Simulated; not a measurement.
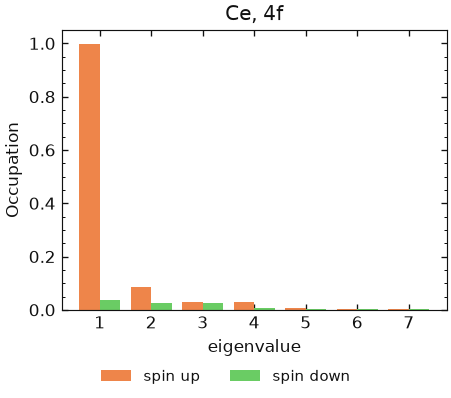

Eigenvalues of the local occupation matrix of the f shell (Löwdin-orthogonalised atomic projectors). System: CeI₃, space group Fm-3m (No. 225), 4 atoms in the cell, BiF3 type. Method: DFT r2SCAN+U+J, scalar-relativistic, plane waves, PAW, U = 2.5 eV, J = 0.9 eV on Ce f, spin-polarised, 5×5×5 k mesh, 500 eV cutoff.

Counting eigenvalues over 0.6 as filled, Ce has 1 filled f state (f¹), 1 up and 0 down; the eigenvalues sum to 1.3. The small eigenvalues come from mixing with neighbours' orbitals.

The run may have settled in a state above the lowest, so this need not be the ground state. Start of the run: random orbitals: harmonics, high filling. Such runs often end in metastable states, so this need not be the lowest one. The occupations of the open shells lower the symmetry of the state. The cell is at 18 GPa in this functional.

The run behind this (4 atoms in its input) took 31 s on 4 threads of Arm Neoverse N1, with a peak memory of 0.89 GiB. The host was shared, so the time is rough. The program was a development build.
